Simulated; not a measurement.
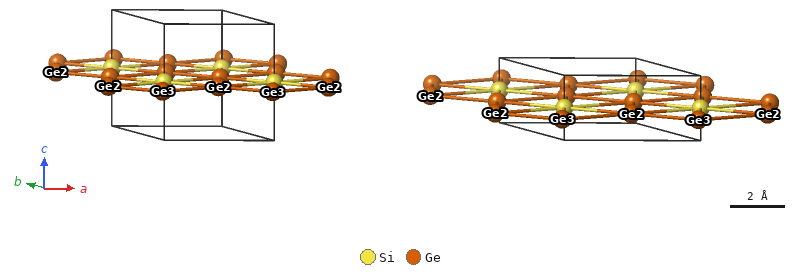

Two geometries of crystalline SiGe$_{2}$ (a generated structure, set up in P6/mmm) (coarse preliminary run), drawn at one scale. One is the start of a relaxation, the other its converged end. A ball-and-stick model of the cell of the calculation, seen from a free direction.

These are results of an electronic-structure code, DFT PBE, scalar-relativistic, plane waves, PAW, not measurements. (plane-wave cutoff 420 eV; k-point mesh 6 × 6 × 4; occupations gaussian; smearing width 0.1 eV; no spin polarisation; cell and atoms relaxed; force threshold 0.04 eV/Å; at most 70 steps)

Question: Which of the two is the end point?

Answer: The right one is the relaxed one. After 18 accepted moves (22 points after the start) the energy has fallen by 1034 meV per atom. All forces vanish by symmetry, so only the cell relaxes. The pressure goes from 24.66 to 0.01 GPa. The line search rejected the trial steps at points 14, 19 of the run, counted from 0. At 2 points the geometry stayed and the basis and grid were re-selected for the new cell (energy shift of 17.5 meV per atom at most each time). The atoms keep their places relative to the cell (all moves are under 0.005 Å). The drawn cell changes as follows: a = b 4.149 → 5.138 Å (+23.8 %), c 4.426 → 2.469 Å (−44.2 %); the volume changes by −14.4 %. Some distances before and after: Ge–Ge 4.426 → 2.469 Å, Si–Si 4.426 → 2.469 Å, Ge–Ge 2.396 → 2.967 Å, Ge–Si 2.396 → 2.967 Å. The space group stays P6/mmm (No. 191). The run took 41 s on 1 thread of Arm Neoverse V1, with other jobs on the host, peak memory 0.33 GiB.
